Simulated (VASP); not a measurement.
**A series of single points on SrO**

System: SrO (R-3m, 2 atoms in the cell).
Method: DFT, r2SCAN, plane waves, PAW (VASP 6.6.1).

The 5 runs differ only in the geometry, by a strain of the cell at fixed fractional positions. Against run 3, the strain is εxx = −0.82 η, εxy = η, εxz = η, εyy = −0.82 η, εyz = η and εzz = −0.82 η. The structure was built on a prototype by a generator. The geometry comes from this level: r2SCAN (a point of a series of strains).

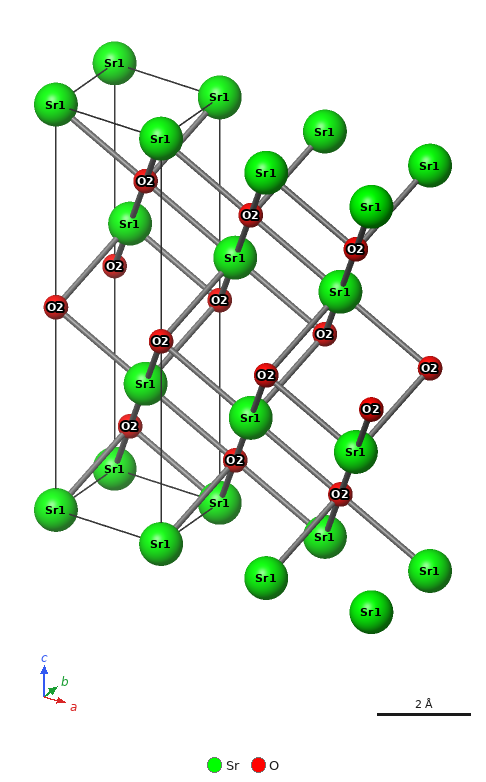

Figure 1. The structure of run 3 (ball-and-stick view of the cell 3 times as large as that of the calculation, set on its symmetry axes, repeated 3 × 1 × 1, seen slightly off an axis; atoms are numbered from 1 in the order of the input). An atom can appear more than once, as a periodic image.

### INCAR of run 3
```
ENCUT = 520.000000
SIGMA = 0.010000
EDIFF = 1.00e-07
ALGO = Normal
METAGGA = R2SCAN
PREC = Accurate
IBRION = -1
ISIF = 2
ISMEAR = 0
NBANDS = 15
NELM = 120
NSW = 0
LASPH = .TRUE.
LCHARG = .TRUE.
LELF = .TRUE.
LWAVE = .FALSE.
LREAL = .FALSE.
```

### KPOINTS of run 3
```
KPOINTS created by Atomic Simulation Environment
0
Gamma
8 8 8
0 0 0
```

### KPOINTS_OPT of run 3
```
special points
7
Reciprocal
0.0000000000 0.0000000000 0.0000000000 1
0.5000000000 0.0000000000 0.5000000000 1
0.6250000000 0.2500000000 0.6250000000 1
0.3750000000 0.3750000000 0.7500000000 1
0.5000000000 0.5000000000 0.5000000000 1
0.5000000000 0.2500000000 0.7500000000 1
0.0000000000 0.5000000000 0.5000000000 1
```

### POSCAR of run 3
```
Sr O
 1.0000000000000000
     0.0573094069000000    2.5856038861999999    2.5856038861999999
     2.5856038861999999    0.0573094069000000    2.5856038861999999
     2.5856038861999999    2.5856038861999999    0.0573094069000000
 Sr  O
   1   1
Cartesian
  0.0000000000000000  0.0000000000000000  0.0000000000000000
  2.6142585896499999  2.6142585896499999  2.6142585896499999
```

Command:
```bash
mpirun -np 1 vasp_std
```

Lattice vectors (Å) and fractional positions of run 3:
```
   0.057309    2.585604    2.585604
   2.585604    0.057309    2.585604
   2.585604    2.585604    0.057309
Sr  0.000000  0.000000  0.000000
O   0.500000  0.500000  0.500000
```

Run 4 differs from it as follows:
```diff
-     0.0573094069000000    2.5856038861999999    2.5856038861999999
-     2.5856038861999999    0.0573094069000000    2.5856038861999999
-     2.5856038861999999    2.5856038861999999    0.0573094069000000
+     0.0864678396000000    2.5889633957000000    2.5889633957000000
+     2.5889633957000000    0.0864678396000000    2.5889633957000000
+     2.5889633957000000    2.5889633957000000    0.0864678396000000
-  2.6142585896499999  2.6142585896499999  2.6142585896499999
+  2.6321973155000005  2.6321973155000005  2.6321973155000005
```

### Results, with one run withheld

| run | strain parameter η (%) | free energy per atom, from the lowest run given (meV) | pressure (GPa) |
| --- | --- | --- | --- |
| 1 | −1.6831 | 1.03 | −0.71 |
| 2 | −1.1210 | 0.00 | 0.53 |
| 3 | 0.0000 | 10.24 | 3.24 |
| 4 | 0.5648 | ? | ? |
| 5 | 1.1243 | 38.37 | 6.25 |

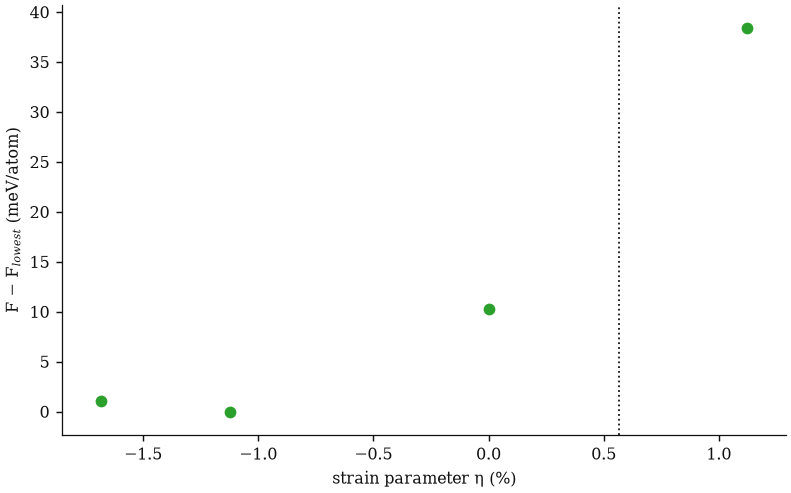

Figure 2. Free energy per atom of the runs given; the dotted line marks run 4.

Fit the runs given and predict run 4.

A quadratic polynomial in the coordinate, fitted to the 4 runs given, misses them by at most 0.16 meV per atom. With x = η + 0.4199, it reads F = 4.3755 + 11.316 x + 6.9148 x² (meV per atom). At run 4 it gives 22.22 meV per atom, and the run itself gives 21.93. The fit has its minimum at η = −1.2381 %.

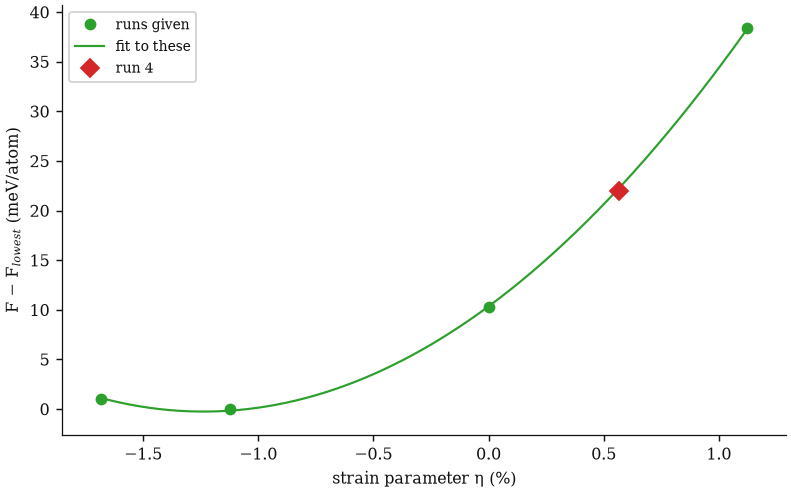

Figure 3. The fit and the withheld run.

### OSZICAR and lines of OUTCAR (run 4)
```
N       E                     dE             d eps       ncg     rms          rms(c)
DAV:   1     0.482155360471E+02    0.48216E+02   -0.86626E+03  1958   0.107E+03
DAV:   2    -0.315464593234E+02   -0.79762E+02   -0.72956E+02  2674   0.230E+02
DAV:   3    -0.346451014909E+02   -0.30986E+01   -0.30802E+01  2593   0.402E+01
DAV:   4    -0.346988718660E+02   -0.53770E-01   -0.53761E-01  2271   0.524E+00
DAV:   5    -0.347000281854E+02   -0.11563E-02   -0.11563E-02  2430   0.619E-01    0.171E+01
DAV:   6    -0.268791280247E+02    0.78209E+01   -0.44549E+00  2762   0.172E+01    0.160E+01
DAV:   7    -0.269982214743E+02   -0.11909E+00   -0.19346E-01  1978   0.398E+00    0.905E+00
[...]
   1 F= -.27011808E+02 E0= -.27011808E+02  d E =-.232404-112
       N       E                     dE             ncg
DAV:   1     0.333964928727E+03   -0.43164E+04      210
DAV:   2    -0.203719845819E+03   -0.53768E+03      294
DAV:   3    -0.223476681436E+03   -0.19757E+02      298
DAV:   4    -0.223648325743E+03   -0.17164E+00      260
DAV:   5    -0.223651263324E+03   -0.29376E-02      253
DAV:   6    -0.223651347080E+03   -0.83756E-04      266
DAV:   7    -0.223651349851E+03   -0.27703E-05      237
DAV:   8    -0.223651349939E+03   -0.88531E-07      212
[... from OUTCAR:]
   NELECT =      16.0000    total number of electrons
 E-fermi :   1.6975
  free  energy   TOTEN  =       -27.0118079888 eV
  energy  without entropy=      -27.0118079888  energy(sigma->0) =      -27.01180799
```

Timing: 5 timed runs behind this (r2SCAN single point; inputs of 2 atoms) took 54 s to 2 min of wall time each (median 1.7 min), on one MPI rank of Intel Xeon Platinum 8488C. The hosts were shared with other jobs, which can slow a run.
